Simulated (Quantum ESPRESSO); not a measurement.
## Projected density-of-states run of CuO (part 2 of 2)

The same run, continued: CuO (F-43m, 2 atoms in the cell); Kohn-Sham DFT of a periodic cell, PBE, DFT+U, SSSP 1.3 efficiency PBE, no spin polarisation (Quantum ESPRESSO 7.5); cutoff 748.31 eV, 10×10×10 k-mesh, fermi-dirac of 0.05 eV. The structure was built on a prototype by a generator; it need not be a known phase.

Geometry of the input (Å; fractional positions):
```
0.0000  2.3273  2.3273
2.3273  0.0000  2.3273
2.3273  2.3273  0.0000
Cu 0.0000  0.0000  0.0000
O  0.2500  0.2500  0.2500
```

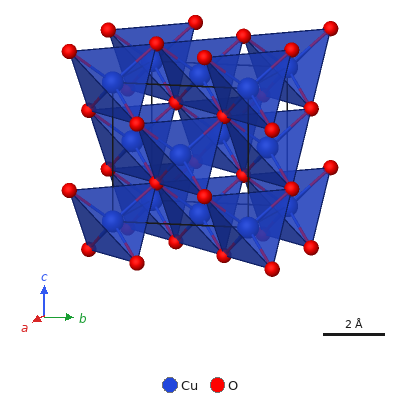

**Figure 1.** The structure (polyhedral view of the cell 4 times as large as that of the calculation, set on its symmetry axes, seen slightly off an axis; polyhedra are completed across the faces of the cell).

## Output, continued
```
   -11.7953   0.8636   1.5128   1.5526   3.4788   3.6305   5.1088   6.1746
     6.2852  10.0642  16.6685  19.7352  20.0901  23.3502  26.1681  27.1797
    31.1779  32.4655

          k = 0.3536 0.2121-0.2121 (  1172 PWs)   bands (ev):

   -11.6811   0.8615   1.5534   1.6218   3.5705   3.6888   4.4002   5.9640
     6.0296  11.3386  15.2163  19.3274  19.9966  23.9759  26.1260  27.4479
    31.2443  32.5709

          k =-0.2828-0.4243 0.4243 (  1170 PWs)   bands (ev):

   -11.6200   0.9334   1.5561   1.6450   3.6774   3.7079   3.9823   5.8130
     5.8937  12.4272  14.1043  19.0689  19.9629  24.3109  26.6422  27.4222
    31.1134  32.4057

          k =-0.2121-0.3536 0.3536 (  1167 PWs)   bands (ev):

   -11.6334   0.9349   1.5436   1.6293   3.6362   3.7140   4.0836   5.7489
     6.0162  12.1521  14.3972  18.9476  20.1194  24.5517  26.4376  27.0289
    31.3424  32.4952

          k =-0.1414-0.2828 0.2828 (  1176 PWs)   bands (ev):

   -11.7166   0.8874   1.5261   1.5754   3.5338   3.6739   4.6257   5.8742
     6.2585  10.9493  15.6831  18.9675  20.4782  24.7765  25.1093  27.1054
    31.4879  32.6141

          k =-0.0707-0.2121 0.2121 (  1173 PWs)   bands (ev):

   -11.8400   0.9321   1.4795   1.4867   3.4852   3.6073   5.3461   6.1208
     6.5031   9.6770  17.2144  19.1692  20.7973  24.3145  24.8693  27.2723
    30.4089  32.2864

          k = 0.0000-0.1414 0.1414 (  1175 PWs)   bands (ev):

   -11.9574   1.0812   1.3952   1.4074   3.5029   3.5707   5.9480   6.4372
     6.6661   8.5704  18.6297  19.6906  20.6629  24.7110  24.9556  27.4334
    29.2641  30.0736

          k = 0.2828-0.0000 0.0000 (  1170 PWs)   bands (ev):

   -11.8605   0.8391   1.5433   1.5433   3.3922   3.6337   5.8365   6.1921
     6.1921   9.3506  18.1460  20.0519  20.0519  20.9755  29.4414  29.4788
    29.7713  29.7713

          k = 0.3536 0.0707-0.0707 (  1167 PWs)   bands (ev):

   -11.7569   0.7181   1.6398   1.6625   3.3739   3.6714   5.3417   5.9209
     5.9846  10.2429  17.1942  19.0416  20.0706  21.3271  28.7100  29.0325
    30.6564  32.2380

          k = 0.4243 0.1414-0.1414 (  1180 PWs)   bands (ev):

   -11.6510   0.7436   1.6767   1.7549   3.4663   3.7149   4.6181   5.6992
     5.7357  11.4182  15.9548  18.2551  20.0708  22.2562  28.4525  28.8796
    30.6798  33.2920

          k =-0.2121-0.4950 0.4950 (  1164 PWs)   bands (ev):

   -11.5826   0.9112   1.6431   1.7868   3.5972   3.7168   4.0575   5.4534
     5.6389  12.6844  14.7146  17.8515  20.0743  23.0795  28.4797  28.5201
    30.7549  32.7481

          k =-0.1414-0.4243 0.4243 (  1163 PWs)   bands (ev):

   -11.5759   1.0898   1.5085   1.7608   3.6039   3.6329   4.0902   5.2358
     5.7885  13.2794  14.2091  17.5200  20.1896  23.9833  27.1522  28.5265
    31.3486  32.5944

          k =-0.0707-0.3536 0.3536 (  1171 PWs)   bands (ev):

   -11.6326   1.0632   1.4308   1.6893   3.5227   3.7113   4.4615   5.2184
     6.0614  12.0829  15.5519  17.2582  20.4853  24.9001  25.5134  28.7217
    31.1984  32.7766

          k = 0.0000-0.2828 0.2828 (  1169 PWs)   bands (ev):

   -11.7329   0.9339   1.4768   1.5869   3.4678   3.6835   5.0155   5.5128
     6.3300  10.7972  16.8977  17.4802  20.8374  24.3348  25.2910  28.7923
    29.9649  32.8597

          k = 0.4243 0.0000-0.0000 (  1182 PWs)   bands (ev):

   -11.6793   0.5576   1.8148   1.8148   3.3120   3.7056   5.3288   5.6140
     5.6140  10.7120  16.8489  19.0119  20.1552  20.1552  28.7478  30.3783
    32.7943  32.7943

          k = 0.4950 0.0707-0.0707 (  1179 PWs)   bands (ev):

   -11.5939   0.5308   1.9248   1.9434   3.3737   3.7389   4.7968   5.3619
     5.3881  11.5255  16.2195  18.0182  20.2284  20.7845  28.5389  30.4782
    32.6506  34.1906

          k =-0.1414-0.5657 0.5657 (  1176 PWs)   bands (ev):

   -11.5342   0.6762   1.9601   1.9881   3.5074   3.7360   4.1630   5.1407
     5.2920  12.5875  15.4921  17.2832  20.2456  21.4694  29.1208  30.0681
    31.7575  32.8581

          k =-0.0707-0.4950 0.4950 (  1162 PWs)   bands (ev):

   -11.5215   0.9260   1.8566   1.9387   3.3959   3.6612   4.1325   4.8740
     5.4588  13.6755  14.6951  16.7137  20.2628  22.3661  28.5936  30.1783
    31.2141  32.4893

          k =-0.0000-0.4243 0.4243 (  1169 PWs)   bands (ev):

   -11.5589   1.1635   1.5023   1.8251   3.5268   3.5690   4.3943   4.7601
     5.7618  13.3241  15.0870  16.4109  20.3525  23.6824  26.8191  30.6023
    30.9634  32.6805

          k = 0.5657-0.0000 0.0000 (  1178 PWs)   bands (ev):

   -11.5329   0.4060   2.1155   2.1155   3.3768   3.7641   4.7590   5.0688
     5.0688  11.7842  15.9045  18.0333  20.3687  20.3687  27.7715  31.5033
    34.2409  34.2409

          k =-0.0707-0.6364 0.6364 (  1172 PWs)   bands (ev):

   -11.4931   0.4515   2.1811   2.2008   3.4858   3.7665   4.3113   4.9332
     4.9684  12.3298  15.6198  17.5873  20.4091  20.5982  27.8960  31.7504
    33.0425  33.5431

          k = 0.0000-0.5657 0.5657 (  1156 PWs)   bands (ev):

   -11.4895   0.6530   2.1049   2.1742   3.4248   3.7184   4.0593   4.8345
     5.1347  13.0553  15.3671  16.9523  20.3522  21.1337  28.9356  30.5218
    32.3231  32.6781

          k =-0.7071 0.0000 0.0000 (  1162 PWs)   bands (ev):

   -11.4769   0.3643   2.2648   2.2648   3.5000   3.7864   4.4277   4.8271
     4.8271  12.1968  15.5691  17.7529  20.4774  20.4774  27.3295  32.1921
    33.9295  33.9295

          k = 0.2828 0.1414 0.0000 (  1176 PWs)   bands (ev):

   -11.8253   0.8657   1.5170   1.5444   3.4306   3.6344   5.4854   5.9823
     6.3756   9.7578  17.6032  18.8233  20.5906  22.5054  26.8280  28.8360
    29.6104  31.9184

          k = 0.3536 0.2121-0.0707 (  1176 PWs)   bands (ev):

   -11.7100   0.8458   1.5401   1.6553   3.4625   3.6914   4.8688   5.6240
     6.1668  10.9388  16.3894  18.1289  20.4209  23.1923  26.7429  28.5709
    30.7864  32.6329

          k =-0.2828-0.4243 0.5657 (  1169 PWs)   bands (ev):

   -11.6187   0.9576   1.5136   1.7364   3.5680   3.7191   4.2350   5.4532
     5.9139  12.2166  14.9996  18.0137  20.0872  24.0454  26.6715  28.3950
    31.3691  32.7481

          k =-0.2121-0.3536 0.4950 (  1174 PWs)   bands (ev):

   -11.5843   1.0499   1.4863   1.7658   3.6078   3.7116   3.9932   5.4217
     5.7780  13.1740  14.0195  18.0216  19.9433  24.3802  26.6310  28.4574
    31.4981  32.3469

          k = 0.4243 0.1414-0.0000 (  1174 PWs)   bands (ev):

   -11.6628   0.6655   1.7067   1.8134   3.3894   3.7139   4.9912   5.4096
     5.8421  11.1208  16.6435  17.9583  20.1351  21.6113  28.7659  29.2893
    31.7371  32.7082

          k =-0.2121-0.4950 0.6364 (  1169 PWs)   bands (ev):

   -11.5799   0.7760   1.6891   1.9437   3.4975   3.7309   4.4000   5.1044
     5.6425  12.2615  15.7606  17.3473  19.8173  22.5512  28.3543  29.4449
    31.9011  32.9808

          k =-0.1414-0.4243 0.5657 (  1171 PWs)   bands (ev):

   -11.5388   0.9861   1.6081   1.9978   3.4920   3.7187   4.0639   4.9736
     5.5356  13.4584  14.6910  17.1181  19.6385  23.4012  27.4815  30.1743
    31.5479  32.2722

          k =-0.0707-0.3536 0.4950 (  1171 PWs)   bands (ev):

   -11.5532   1.1194   1.4611   1.9350   3.5134   3.6443   4.2446   4.8659
     5.6827  13.3488  14.9001  16.8229  19.8207  24.1103  26.5130  30.3405
    31.5786  32.2005

          k = 0.0000-0.2828 0.4243 (  1174 PWs)   bands (ev):

   -11.6179   0.9774   1.4790   1.7999   3.4954   3.7165   4.5911   5.0214
     5.9476  12.1213  16.1243  16.7535  20.2075  23.8860  26.4568  30.0769
    30.7962  32.7291

          k =-0.1414-0.5657 0.7071 (  1171 PWs)   bands (ev):

   -11.5313   0.5530   1.9630   2.1272   3.4614   3.7494   4.4627   4.8875
     5.3128  12.2357  15.8309  17.5451  19.7459  21.4499  28.4828  30.3569
    32.8134  34.3903

          k =-0.0707-0.4950 0.6364 (  1172 PWs)   bands (ev):

   -11.4992   0.7290   1.9094   2.2170   3.5107   3.7204   4.0898   4.6744
     5.2753  13.1293  15.4450  17.0588  19.2648  22.3211  29.0468  29.4188
    32.0722  33.7215

          k =-0.0000-0.4243 0.5657 (  1171 PWs)   bands (ev):

   -11.5080   0.9721   1.7125   2.1486   3.3758   3.6735   4.2058   4.5882
     5.4177  13.8354  14.9987  16.5319  19.4018  23.2165  27.6990  30.3526
    31.6851  32.9444

          k =-0.7071 0.1414 0.0000 (  1164 PWs)   bands (ev):

   -11.4811   0.5193   2.1272   2.2782   3.5581   3.7424   4.1663   4.6542
     5.0860  12.6705  15.5344  17.4745  19.5511  21.4576  28.1762  31.2173
    32.1242  34.1599

          k =-0.1414-0.4243 0.7071 (  1175 PWs)   bands (ev):

   -11.5240   0.9288   1.6293   2.1456   3.5241   3.6763   4.3155   4.5358
     5.4829  13.2692  15.5297  16.7574  19.0325  23.5815  27.3421  30.0537
    31.8327  33.9698

          k =-0.0707-0.3536 0.6364 (  1166 PWs)   bands (ev):

   -11.5030   1.0272   1.6010   2.2320   3.4582   3.7335   4.1380   4.4381
     5.3960  13.8697  15.1851  16.7611  18.5706  24.1119  26.8759  30.7406
    30.9069  34.3586

          k =-0.7071 0.2828 0.0000 (  1172 PWs)   bands (ev):

   -11.4879   0.8880   1.7664   2.2994   3.6258   3.7106   4.0146   4.3287
     5.2995  13.6536  15.4794  17.1926  18.0180  23.5417  27.8421  29.7901
    31.3412  34.6418

     the Fermi energy is     5.9861 ev

!    total energy              =    -254.62926899 Ry
     total all-electron energy =     -3460.355927 Ry
     estimated scf accuracy    <          1.5E-11 Ry
     smearing contrib. (-TS)   =      -0.00159791 Ry
     internal energy E=F+TS    =    -254.62767109 Ry

     The total energy is F=E-TS. E is the sum of the following terms:
     one-electron contribution =     -56.43759335 Ry
     hartree contribution      =      46.90243816 Ry
     xc contribution           =     -51.90838375 Ry
     ewald contribution        =     -93.87258385 Ry
     Hubbard energy            =       0.04379092 Ry
     one-center paw contrib.   =     -99.35533923 Ry

     convergence has been achieved in  11 iterations

     Forces acting on atoms (cartesian axes, Ry/au):

     atom    1 type  1   force =    -0.00000000   -0.00000000    0.00000000
     atom    2 type  2   force =     0.00000000    0.00000000   -0.00000000

     Total force =     0.000000     Total SCF correction =     0.000000

     Computing stress (Cartesian axis) and pressure

          total   stress  (Ry/bohr**3)                   (kbar)     P=      -88.67
  -0.00060277   0.00000000   0.00000000          -88.67        0.00        0.00
   0.00000000  -0.00060277   0.00000000            0.00      -88.67        0.00
   0.00000000   0.00000000  -0.00060277            0.00        0.00      -88.67

=------------------------------------------------------------------------------=
   JOB DONE.
=------------------------------------------------------------------------------=
```

## File pp_density.out
```
This program is part of the open-source Quantum ESPRESSO suite
     for quantum simulation of materials; please cite
         "P. Giannozzi et al., J. Phys.:Condens. Matter 21 395502 (2009);
         "P. Giannozzi et al., J. Phys.:Condens. Matter 29 465901 (2017);
         "P. Giannozzi et al., J. Chem. Phys. 152 154105 (2020);
          URL
     in publications or presentations arising from this work. More details at

     ./tmp/pwscf.save/
     file Cu.paw.z_11.ld1.psl.v1.0.0-low.upf: wavefunction(s)  4S 3D renormalized
     file O.pbe-n-kjpaw_psl.0.1.UPF: wavefunction(s)  2P renormalized

     IMPORTANT: XC functional enforced from input :
     Exchange-correlation= PBE
                           (   1   4   3   4   0   0   0)
     Any further DFT definition will be discarded
     Please, verify this is what you really want

     G-vector sticks info
     --------------------
     sticks:   dense  smooth     PW     G-vecs:    dense   smooth      PW
     Sum        1159     583    187                26469     9377    1687

     Using Slab Decomposition

     Calling punch_plot, plot_num =   0
     Writing data to file  density.dat
     Reading data from file  density.dat

     Writing data to be plotted to file density.cube
     Plot Type: 3D                     Output format: Gaussian cube

=------------------------------------------------------------------------------=
   JOB DONE.
=------------------------------------------------------------------------------=
```

## File projwfc.out
```
This program is part of the open-source Quantum ESPRESSO suite
     for quantum simulation of materials; please cite
         "P. Giannozzi et al., J. Phys.:Condens. Matter 21 395502 (2009);
         "P. Giannozzi et al., J. Phys.:Condens. Matter 29 465901 (2017);
         "P. Giannozzi et al., J. Chem. Phys. 152 154105 (2020);
          URL
     in publications or presentations arising from this work. More details at

     ./tmp/pwscf.save/
     file Cu.paw.z_11.ld1.psl.v1.0.0-low.upf: wavefunction(s)  4S 3D renormalized
     file O.pbe-n-kjpaw_psl.0.1.UPF: wavefunction(s)  2P renormalized

     IMPORTANT: XC functional enforced from input :
     Exchange-correlation= PBE
                           (   1   4   3   4   0   0   0)
     Any further DFT definition will be discarded
     Please, verify this is what you really want

     G-vector sticks info
     --------------------
     sticks:   dense  smooth     PW     G-vecs:    dense   smooth      PW
     Sum        1159     583    187                26469     9377    1687

     Using Slab Decomposition

     Optimized tetrahedron method (read from file)
     [opt_tetra]  Optimized tetrahedron method is used.

     Calling projwave ....

  Problem Sizes
  natomwfc =           13
  nbnd     =           18
  nkstot   =          120
  npwx     =         1211
  nkb      =           26

     Atomic states used for projection
     (read from pseudopotential files):

     state #   1: atom   1 (Cu ), wfc  1 (l=0 m= 1)
     state #   2: atom   1 (Cu ), wfc  2 (l=1 m= 1)
     state #   3: atom   1 (Cu ), wfc  2 (l=1 m= 2)
     state #   4: atom   1 (Cu ), wfc  2 (l=1 m= 3)
     state #   5: atom   1 (Cu ), wfc  3 (l=2 m= 1)
     state #   6: atom   1 (Cu ), wfc  3 (l=2 m= 2)
     state #   7: atom   1 (Cu ), wfc  3 (l=2 m= 3)
     state #   8: atom   1 (Cu ), wfc  3 (l=2 m= 4)
     state #   9: atom   1 (Cu ), wfc  3 (l=2 m= 5)
     state #  10: atom   2 (O  ), wfc  1 (l=0 m= 1)
     state #  11: atom   2 (O  ), wfc  2 (l=1 m= 1)
     state #  12: atom   2 (O  ), wfc  2 (l=1 m= 2)
     state #  13: atom   2 (O  ), wfc  2 (l=1 m= 3)

[... projections at each k point ...]
Lowdin Charges:

     Atom #   1: total charge =  10.5541, s =  0.3615,
     Atom #   1: total charge =  10.5541, p =  0.7349, pz=  0.2450, px=  0.2450, py=  0.2450,
     Atom #   1: total charge =  10.5541, d =  9.4577, dz2=  1.9762, dxz=  1.8351, dyz=  1.8351, dx2-y2=  1.9762, dxy=  1.8351,
     Atom #   2: total charge =   6.4293, s =  1.6795,
     Atom #   2: total charge =   6.4293, p =  4.7498, pz=  1.5833, px=  1.5833, py=  1.5833,
     Atom #   2: total charge =   6.4293, d =  0.0000, dz2=  0.0000, dxz=  0.0000, dyz=  0.0000, dx2-y2=  0.0000, dxy=  0.0000,
     Spilling Parameter:   0.0010

=------------------------------------------------------------------------------=
   JOB DONE.
=------------------------------------------------------------------------------=
```

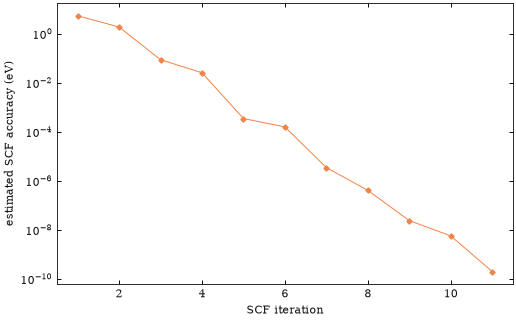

**Figure 2.** Convergence of the self-consistent field: estimated SCF accuracy against the iteration. The field takes 11 iterations in all.

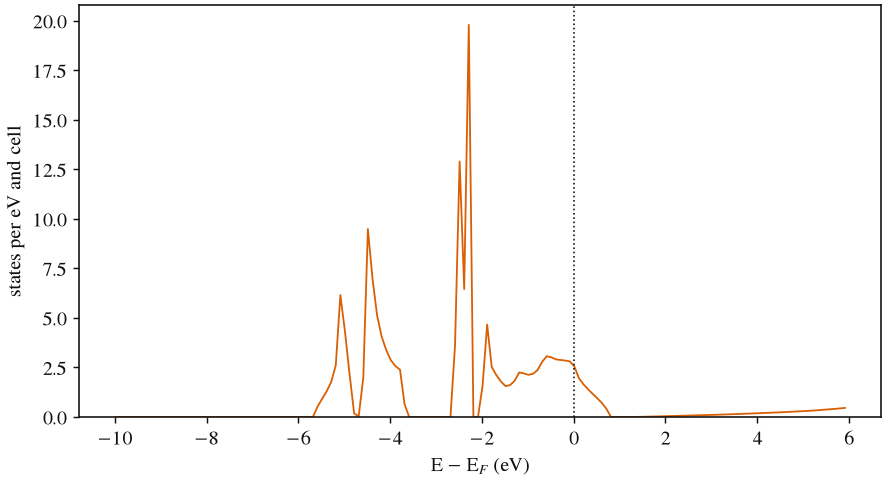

**Figure 3.** Density of states from the levels on the mesh of the run, whose fine structure reflects that mesh, with energies from the Fermi level of the run. At the top of the window the curve may fall because the computed bands end.

## Results in brief

```tsv
quantity	value
outcome	converged
space group (tolerance 0.01 Å)	F-43m (216)
electrons treated	17
free energy	−3464.4077 eV
Fermi energy	5.986 eV
gap on the k-point mesh	none (metallic)
pressure	−8.87 GPa
largest force (length of the vector)	under 0.001 eV/Å
hardware	1 thread of Intel Xeon @ 2.50GHz (Skylake/Cascade Lake), 64 GiB of memory available, shared host
wall time	63 s
peak memory	0.17 GiB
```

The run has no spin polarisation, so a magnetic state may lie lower. The cell is under a tension of 8.9 GPa at this level, so it is not at its volume of zero pressure.
